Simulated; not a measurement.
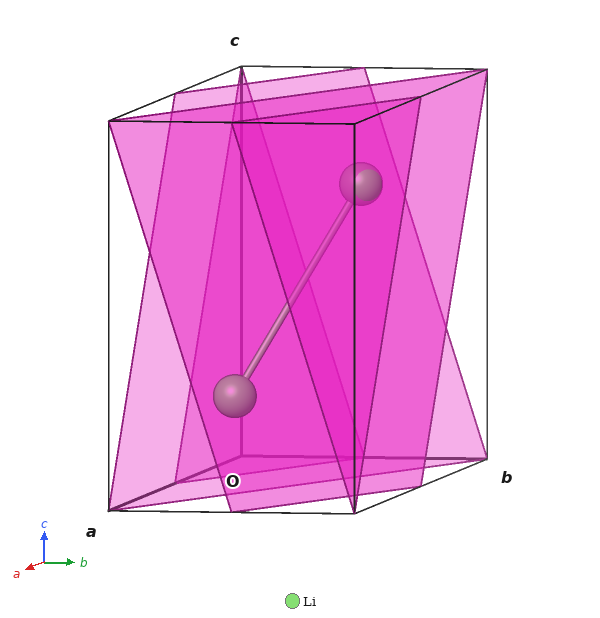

Every member of one family of equally spaced planes, hx + ky + lz = a whole number, that cuts the unit cell is shaded (one member passes through the origin O, touching the cell only at an edge or corner). Crystal: Li, coordinates from a relaxation at fixed volume with DFT r2SCAN, scalar-relativistic, plane waves, PAW; the starting structure was generated, so it need not be a known form of this composition. The drawing is computed from the coordinates (standard cell, symmetry found to 0.002 Å).

a = 3.055 Å, b = 3.055 Å, c = 5.016 Å, α = 90.00°, β = 90.00°, γ = 120.00°.

> Index the planes.

(2 2 1), in four indices (2 2 −4 1); the opposite sign names the same planes. The member next to the origin meets the axes a at 1/2, b at 1/2, c at 1.

> What is the spacing?

d = 0.755 Å.

> Which atoms of the cell lie in these planes (within 0.03 Å)?

No atom.

The r2SCAN fixed-volume relaxation behind this (2 atoms in its input) took 17 s on 2 threads (processor not recorded). The program was a development build.
